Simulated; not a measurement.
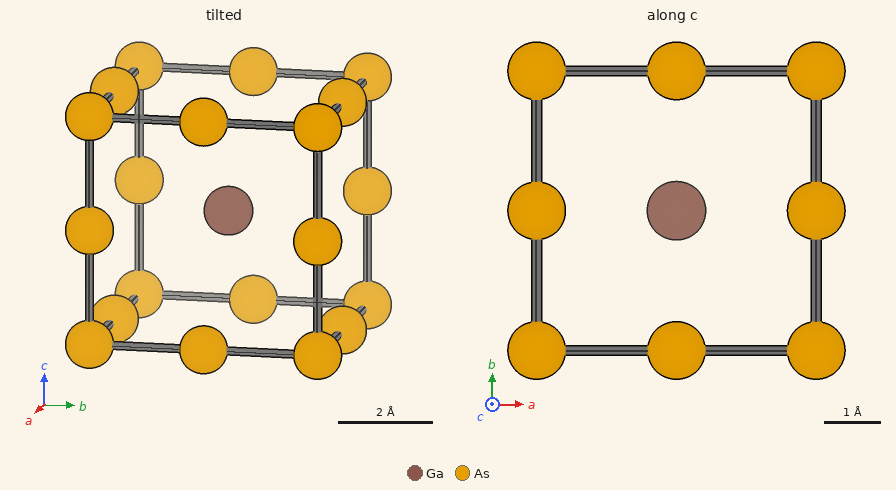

This ball-and-stick model is shown slightly off an axis and along the c axis. The parallelepiped is the conventional unit cell. Cell: a = 5.01 Å, b = 5.01 Å, c = 5.01 Å, α = 90.00°, β = 90.00°, γ = 90.00°.

The initial geometry was a random cell made by a generator, so it need not be a real form of the compound. Earlier steps of the study, as a rule a relaxation of our own, may have changed the cell and positions, so they can lie some per cent off the listed ones. A calculation with the program used it as input.

> Give a description of the structure.

The structure is one of GaAs4. It belongs to space group Pm-3m (No. 221) and has a primitive cubic lattice. The cell has 5 atoms, namely 1 Ga, 4 As. As takes two kinds of site: 3d with two As in a linear arrangement at about 2.5 Å; 1a with six As in an octahedral arrangement at about 2.5 Å. The bonds build a three-dimensional framework; Ga atoms get no bond from the drawing's distance rule.

Electronic-structure method: DFT PBE, scalar-relativistic, plane waves, PAW. Parameters: 420 eV cutoff, an 8×8×8 k-point grid, Gaussian smearing of 0.1 eV, no spin polarisation.

> What is the band gap, if any?

No gap: in this calculation bands cross the Fermi level.

> What are the atomic charges by Bader's partition?

Ga +0.39 e; As -0.13 to +0.01 e.

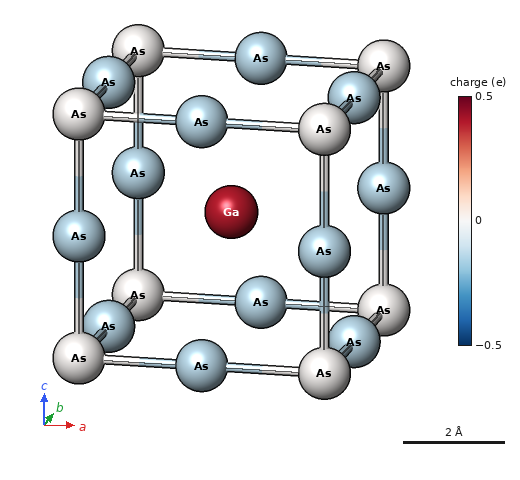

The atoms coloured by those charges. The run's cell of 5 atoms is drawn.

> Is this the optimised geometry for these settings?

Yes. All forces vanish to within 0.01 eV/Å. The pressure is 0.0 GPa, close to zero.

Cost: the PBE single point behind this (5 atoms in its input) took 2.9 min on one thread of Intel Xeon at 2.5 GHz (Skylake/Cascade Lake), with a peak memory of 0.6 GiB. Command: `dft run input.yaml --threads 1 --pin off --max-ram 2560MiB --backend cpu --events-out ev --progress --plain --runs-dir out`. The host was shared, so the time is rough. The program was a development build.
